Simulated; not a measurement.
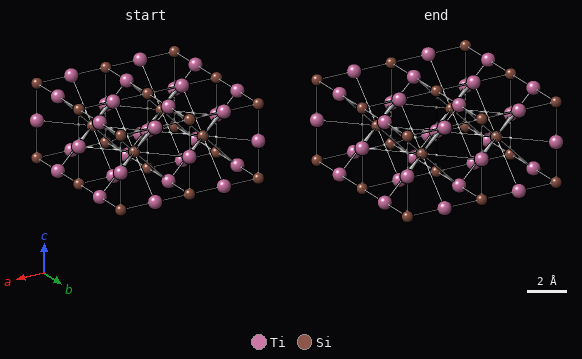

The structure of a crystal of Ti$_{3}$Si$_{2}$ (a generated structure, set up in Pm-3m) (coarse preliminary run) before (left) and after (right) a relaxation, at one scale.

Style: ball-and-stick. Shown: the cell of the calculation, repeated 2 × 2 × 1 with one cell outlined, from a free direction.

Computed with DFT PBE, scalar-relativistic, plane waves, PAW.

The input:
```yaml
crystal:
  lattice:
    - [4.21430392, 0.0, 0.0]
    - [0.0, 4.21430392, 0.0]
    - [0.0, 0.0, 4.21430392]
  atoms:
    - { symbol: Ti, position: [0.5, 0.0, 0.0] }
    - { symbol: Ti, position: [0.0, 0.5, 0.0] }
    - { symbol: Ti, position: [0.0, 0.0, 0.5] }
    - { symbol: Si, position: [0.0, 0.0, 0.0] }
    - { symbol: Si, position: [0.5, 0.5, 0.5] }
basis:
  ecutwfc: 420
kpoints:
  mp_grid: { grid: [4, 4, 4] }
hamiltonian:
  xc: pbe
scf:
  occupations: { method: gaussian, width: 0.1 }
  lower_state_search: "off"
output:
  forces: true
  stress: true
  eigenvalues: true
relax:
  adjacent_minimum: "off"
  f_tol: 0.04
  max_steps: 70
  cell: { stress_tol: 0.4 }
```

Run as
```bash
dft run input.yaml --threads 1 --pin off --max-ram 2560MiB --backend cpu --events-out ev --progress --plain --runs-dir out
```

Describe what moved and what it gained.

No atom moves by more than 0.005 Å relative to the cell. The volume changes by +25.9 %, with a = b = c 4.214 → 4.551 Å (+8.0 %). Among the contacts that change: Ti1–Ti2 2.980 → 3.218 Å, Ti1–Si5 2.980 → 3.218 Å, Ti1–Si4 2.107 → 2.276 Å. The space group stays Pm-3m (No. 221). The energy falls by 1.684 eV per cell of the calculation in 4 accepted moves (6 points after the start). All forces vanish by symmetry, so only the cell relaxes. The pressure goes from 33.50 to 0.05 GPa. At 2 points the geometry stayed and the basis and grid were re-selected for the new cell (energy shift of 16.0 meV per cell of the calculation at most each time). The run took 43 s on 1 thread of Intel(R) Xeon(R) Processor @ 2.50GHz (Skylake/Cascade Lake) (shared host), peak memory 0.38 GiB.

Limits of the set-up: the k-point mesh may be coarse for a cell with partly filled bands.
